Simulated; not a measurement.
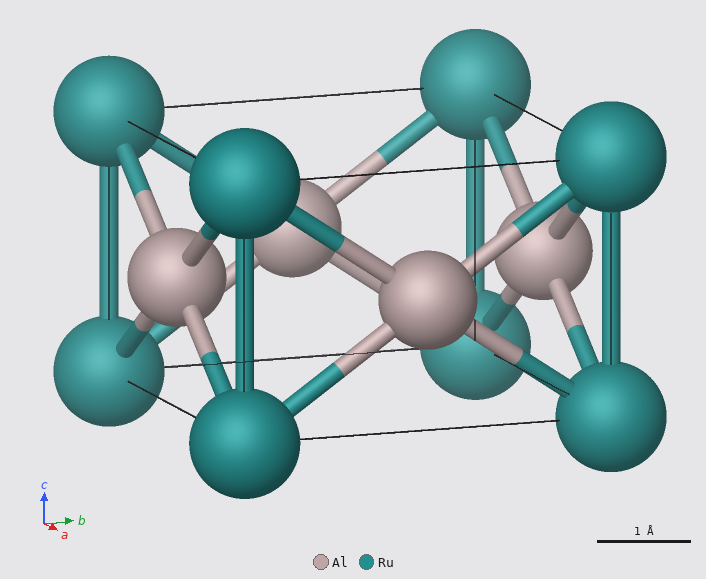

The figure gives a ball-and-stick picture of the atoms, viewed slightly off an axis. One conventional unit cell is framed, with atoms on its boundary repeated. Cell: a = 4.22 Å, b = 4.22 Å, c = 2.86 Å, α = 90.00°, β = 90.00°, γ = 90.00°.

It goes back to a random cell made by a generator, so it need not be a real form of the compound. Earlier steps of the study may have refined or changed the cell and positions. It was run through an electronic-structure code as a DFT input.

### What structure is drawn here?

Its composition is Al₂Ru. It belongs to space group P4/mmm (No. 123) and has a primitive tetragonal lattice. Cell content 2 Al, 1 Ru; Z = 1. Counting contacts within bonding distance, the coordination numbers are Al 6 and Ru 10.

All computed values are from DFT PBE, scalar-relativistic, plane waves, PAW. Settings: a kinetic-energy cutoff of 420 eV, a 12×12×16 mesh of k-points, Gaussian smearing of 0.1 eV, no spin polarisation.

### Predict the gap.

No gap: in this calculation bands cross the Fermi level.

### What charge does Bader's analysis assign to each element?

Al +1.56 e; Ru -3.11 e.

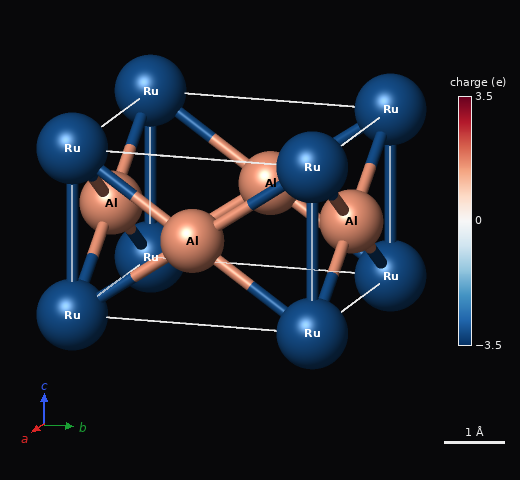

The atoms coloured by those charges. The run's cell of 3 atoms is drawn.

### Does this geometry sit at a stationary point of the energy?

Yes. All forces vanish to within 0.01 eV/Å. The pressure is 0.0 GPa, close to zero.

Timing: the PBE single point behind this (3 atoms in its input) took 79 s (wall time) on one thread of Intel Xeon Platinum 8259CL (Skylake/Cascade Lake), with a peak memory of 0.56 GiB. Command: `dft run input.yaml --threads 1 --pin off --max-ram 2560MiB --backend cpu --events-out ev --progress --plain --runs-dir out`. The host was shared with other jobs. The program was a development build.
